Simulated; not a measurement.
CuO

```yaml
crystal:
  lattice:
    - [2.81021, 0.00000, 0.00000]
    - [-1.40510, 2.43371, 0.00000]
    - [0.00000, 0.00000, 15.78422]
  atoms:
    - { symbol: Cu, position: [0.00000, 0.00000, 0.00000] }
    - { symbol: Cu, position: [0.66667, 0.33333, 0.33333] }
    - { symbol: Cu, position: [0.33333, 0.66667, 0.66667] }
    - { symbol: Cu, position: [0.33333, 0.66667, 0.16667] }
    - { symbol: Cu, position: [0.00000, 0.00000, 0.50000] }
    - { symbol: Cu, position: [0.66667, 0.33333, 0.83333] }
    - { symbol: O, position: [0.00000, 0.00000, 0.10616] }
    - { symbol: O, position: [0.66667, 0.33333, 0.43950] }
    - { symbol: O, position: [0.33333, 0.66667, 0.77283] }
    - { symbol: O, position: [0.66667, 0.33333, 0.22717] }
    - { symbol: O, position: [0.33333, 0.66667, 0.56050] }
    - { symbol: O, position: [0.00000, 0.00000, 0.89384] }
```

Space group R-3m; started from the delafossite prototype, which need not be the ambient phase; not relaxed (largest force 0.6 eV/Å); computed pressure about 56 GPa in this cell; spin-polarised.

The calculation used DFT PBE, scalar-relativistic, plane waves, PAW.

**What can the converged valence pseudo-density, electron localisation function and spin density tell about the bonding?**

Cu–O (1.68 Å): ρ at the midpoint is about 1.3 e/Å³; the ELF peaks at about 0.85 in the valence shell of O, 0.5 Å from its nucleus, and is about 0.30 at the midpoint; no shared electron pair shows on this line.
The largest spin moments sit on Cu: +0.6 μB (×3) in one cell of 12 atoms, with smaller moments on other sites: Cu (up to +0.11 μB) and O (up to +0.21 μB): parallel main moments (a ferromagnetic arrangement) in this solution. The cell of the calculation (4 atoms) carries 1.2 μB of net spin moment.

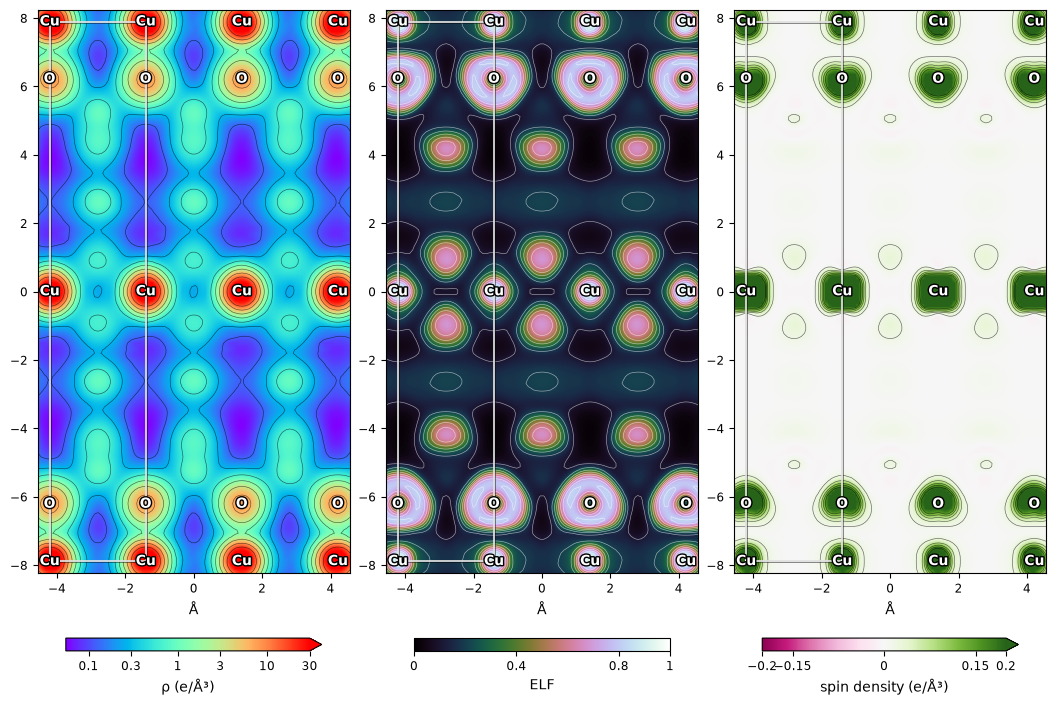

Computed valence pseudo-density, electron localisation function and spin density on the (100) plane of the conventional cell, in this order. Atoms just off the plane (Cu, 0.8 Å away and O, 0.8 Å away) can leave unmarked features too.

The density is the valence pseudo-density of a PAW calculation; it isn't the true density close to the nuclei.

The PBE single point behind this (4 atoms in its input) needed 3.5 min of wall time on one thread of Arm Neoverse V1, with a peak memory of 1 GiB. Launch command: `dft run input.yaml --threads 1 --pin off --max-ram 2560MiB --backend cpu --events-out ev --progress --plain --runs-dir out`. The host was shared, and the program was a development build.
